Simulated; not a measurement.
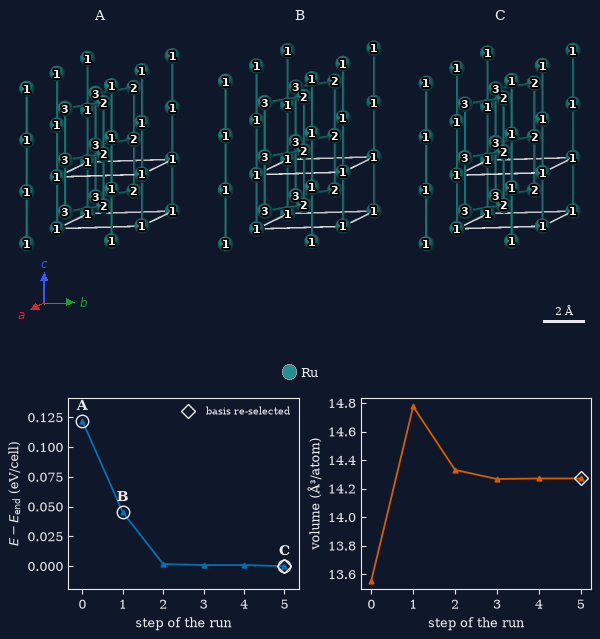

Frames of a relaxation of solid Ru (a generated structure, set up in P6/mmm), marked on the history of the run. The picture is a ball-and-stick view of the cell of the calculation, repeated 2 × 1 × 3 with one cell outlined, seen slightly off an axis.

Phase: omega (AlB2-type).

These are results of DFT, revPBE, plane waves (420 eV) with PAW, scalar-relativistic, not measurements. (plane-wave cutoff 420 eV; k-point mesh 9 × 9 × 12; occupations fermi dirac; smearing width 0.1 eV; no spin polarisation; cell and atoms relaxed; force threshold 0.01 eV/Å; at most 60 steps)

> What happens along the run?

After 4 accepted moves (5 points after the start) the energy has fallen by 0.122 eV per cell of the calculation. All forces vanish by symmetry, so only the cell relaxes. Pressure: 15.94 GPa at the start and −0.03 GPa at the end. The SCF was repeated once at an unchanged geometry on a basis and grid sized afresh for the cell, which shifted the energy by 1.0 meV per cell of the calculation at most. The atoms keep their places relative to the cell (all moves are under 0.005 Å). Cell: a = b 4.247 → 4.284 Å (+0.9 %), c 2.603 → 2.694 Å (+3.5 %). Volume +5.3 %. Some distances before and after: Ru1–Ru1 2.603 → 2.694 Å, Ru1–Ru2 2.776 → 2.816 Å, Ru2–Ru3 2.452 → 2.473 Å. The space group stays P6/mmm (No. 191). The run took about 14 core-seconds on a shared host. From step 0 to 1: volume +9.0 %, energy −76.6 meV per cell of the calculation. From step 1 to 5: volume −3.4 %, energy −45.4 meV per cell of the calculation.
